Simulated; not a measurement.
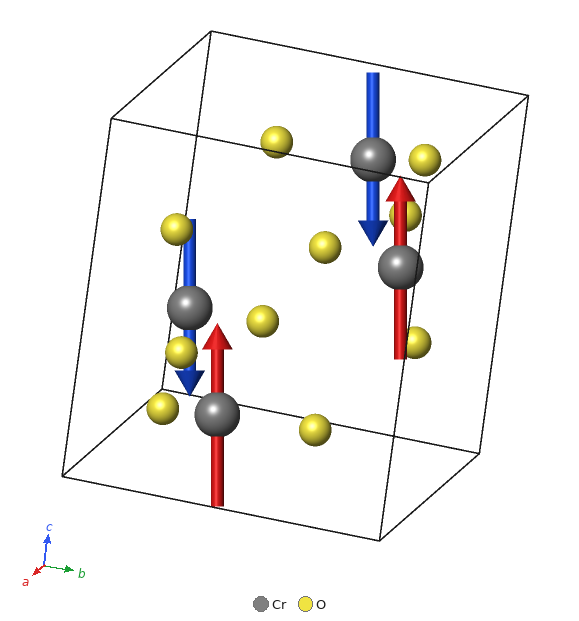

Spheres-only representation of a periodic structure, projected slightly off an axis. The outline marks the cell (the run's own, in a reduced setting). Arrows are the site magnetic moments above 0.25 μB (those induced on non-metal atoms are left out); longer means larger, and red and blue are up and down (without spin-orbit coupling the axis itself is arbitrary).

This is the lowest state found for Cr2O3. Method used: DFT, PAW plane waves, r2SCAN+U. It ran with a basis cut at 500 eV, k-points about 0.38 Å⁻¹ apart, Fermi-Dirac smearing of 0.1 eV, U_eff = 2.28 eV on Cr d, inter-site V terms, collinear spins.

Describe the spin arrangement.

Ferrimagnetic (within this cell). Site moments: 2 Cr +1.2 μB and 2 Cr −1.0 to −1.1 μB. The net spin moment of the whole cell is 0.1 μB.

Provenance: a known structure type with the cell strained and the atoms shaken on purpose; not relaxed. The program was used for an electronic-structure calculation on it.

At this level of theory the cell isn't at rest (compressed, at 176 GPa and force components up to 14.9 eV/Å), so its distances can differ from those at equilibrium, the more so the softer the solid, and its magnetic state may change on relaxation.

Cost: the run behind this (10 atoms in its input) took 3.4 min of wall time on 2 threads of Arm Neoverse V1, with a peak memory of 1.1 GiB. Command: `dft run input.yaml --threads 2 --pin off --max-ram 5120MiB --backend cpu --events-out ev --progress --plain --runs-dir out`. The host was shared with other jobs. The program was a development build.
